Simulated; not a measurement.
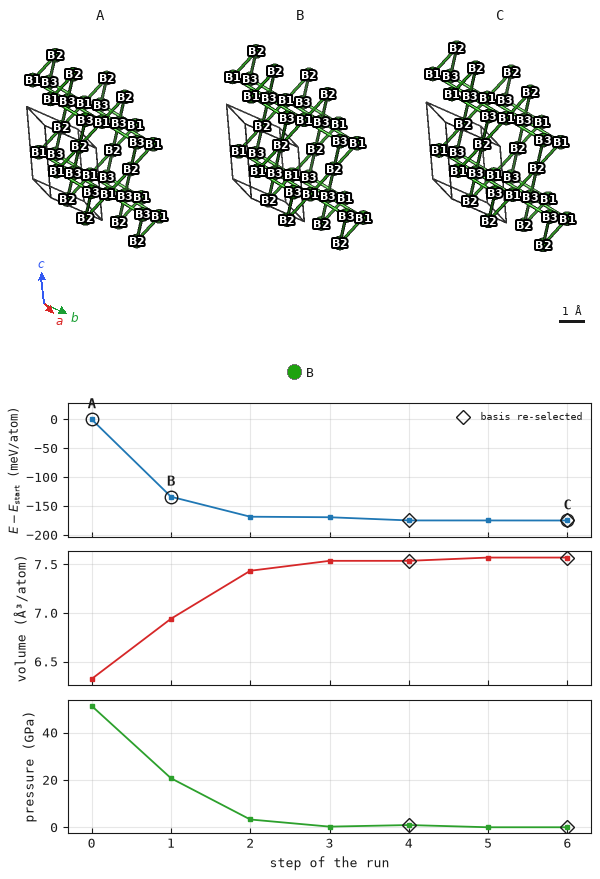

Frames of a relaxation of crystalline B (a generated structure, set up in Im-3m) (coarse preliminary run), marked on the history of the run. Style: ball-and-stick. Shown: the cell of the calculation, repeated 2 × 2 × 2 with one cell outlined, slightly off an axis.

Method: DFT PBE, scalar-relativistic, plane waves, PAW.

The input:
```yaml
crystal:
  lattice:
    - [-1.68, 1.68, 1.68]
    - [1.68, -1.68, 1.68]
    - [1.68, 1.68, -1.68]
  atoms:
    - { symbol: B, position: [0.5, 0.0, 0.5] }
    - { symbol: B, position: [0.5, 0.5, 0.0] }
    - { symbol: B, position: [0.0, 0.5, 0.5] }
basis:
  ecutwfc: 420
kpoints:
  mp_grid: { grid: [8, 8, 8] }
hamiltonian:
  xc: pbe
scf:
  occupations: { method: gaussian, width: 0.1 }
  lower_state_search: "off"
output:
  forces: true
  stress: true
  eigenvalues: true
relax:
  adjacent_minimum: "off"
  f_tol: 0.04
  max_steps: 70
  cell: { stress_tol: 0.4 }
```

Launched with:
```bash
dft run input.yaml --threads 1 --pin off --max-ram 2560MiB --backend cpu --events-out ev --progress --plain --runs-dir out
```

**Describe the path.**

No atom moves by more than 0.005 Å relative to the cell. The drawn cell changes as follows: a = b = c 2.910 → 3.090 Å (+6.2 %); the volume changes by +19.7 %. Among the contacts that change: B1–B2 1.680 → 1.784 Å. The space group stays Im-3m (No. 229). The energy falls by 175 meV per atom in 4 accepted moves (6 points after the start). All forces vanish by symmetry, so only the cell relaxes. The pressure goes from 51.30 to 0.04 GPa. The SCF was repeated twice at an unchanged geometry on a basis and grid sized afresh for the cell, which shifted the energy by 5.5 meV per atom at most. The run took 3.6 s on 1 thread of Arm Neoverse V1 (shared host), peak memory 0.26 GiB. Energy changes below include the shifts from bases selected anew. From step 0 to 1: volume +9.8 %, energy −134 meV per atom. From step 1 to 6: volume +9.1 %, energy −41.1 meV per atom.
